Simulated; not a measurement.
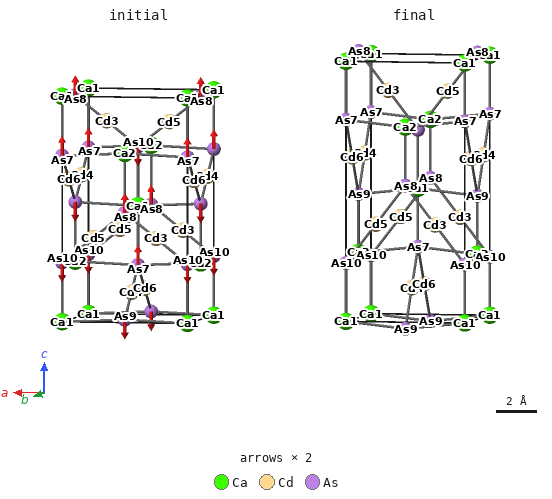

The structure of a crystal of CaCd2As2 (built on the BaCu2O2-141 type type) before (left) and after (right) a relaxation, at one scale. The red arrows give the displacements (the part carried along by the change of the cell is left out), magnified 2 times.

Style: ball-and-stick. Shown: the conventional cell (2 times the calculation's cell), from a free direction. Lengths and directions refer to the drawn axes.

All numbers below come from an electronic-structure code, DFT, PBEsol, plane waves, PAW.

Input
```yaml
crystal:
  lattice:
    - [-3.25478208, 3.25478208, 5.73846017]
    - [3.25478208, -3.25478208, 5.73846017]
    - [3.25478208, 3.25478208, -5.73846017]
  atoms:
    - { symbol: Ca, position: [0.0, 0.0, 0.0] }
    - { symbol: Ca, position: [0.75, 0.25, 0.5] }
    - { symbol: Cd, position: [0.375, 0.625, 0.25] }
    - { symbol: Cd, position: [0.875, 0.625, 0.25] }
    - { symbol: Cd, position: [0.375, 0.125, 0.75] }
    - { symbol: Cd, position: [0.375, 0.625, 0.75] }
    - { symbol: As, position: [0.73717328, 0.73717328, 0.0] }
    - { symbol: As, position: [0.48717328, 0.98717328, 0.5] }
    - { symbol: As, position: [0.01282672, 0.51282672, 0.5] }
    - { symbol: As, position: [0.26282672, 0.26282672, 0.0] }
kpoints:
  mp_grid: { grid: [4, 4, 4] }
hamiltonian:
  xc: pbesol
scf:
  occupations: { method: fermi_dirac, width: 0.03 }
relax:
  f_tol: 0.01
  cell: {}
  max_steps: 120
```

Command:
```bash
dft run input.yaml --threads 4 --pin off --max-ram 4608MiB --backend cpu --events-out ev --progress --plain --runs-dir out
```

Question: Describe what moved and what it gained.

Answer: The energy falls by 10.884 eV per cell of the calculation in 9 accepted moves (11 points after the start). The largest force component goes from 11 to 0.00037 eV/Å. Pressure: 29.72 GPa at the start and 0.00 GPa at the end. The SCF was repeated twice at an unchanged geometry on a basis and grid sized afresh for the cell, which shifted the energy by 19.3 meV per cell of the calculation at most. The largest moves relative to the cell, 0.51 Å, are those of As7, As8, As9 and As10. As7 goes along +c. Cd and Ca stay in place. The volume changes by +3.6 %, with a = b 6.510 → 6.171 Å (−5.2 %), c 11.477 → 13.237 Å (+15.3 %). Among the contacts that change: Cd3–As10 2.075 → 2.518 Å, Ca1–As8 3.258 → 3.104 Å, Ca1–As10 3.016 → 2.974 Å. Among the angles between lasting bonds that change: Cd4–As7–Cd6 103.3° → 75.6°, Ca1–As7–Cd4 128.3° → 142.2°, As7–Ca2–As8 87.4° → 96.2°. The space group stays I4_1/amd (No. 141). Cost: 2 min on 4 threads of Intel(R) Xeon(R) Processor @ 2.50GHz (Skylake/Cascade Lake), with other jobs on the host, peak memory 1 GiB.
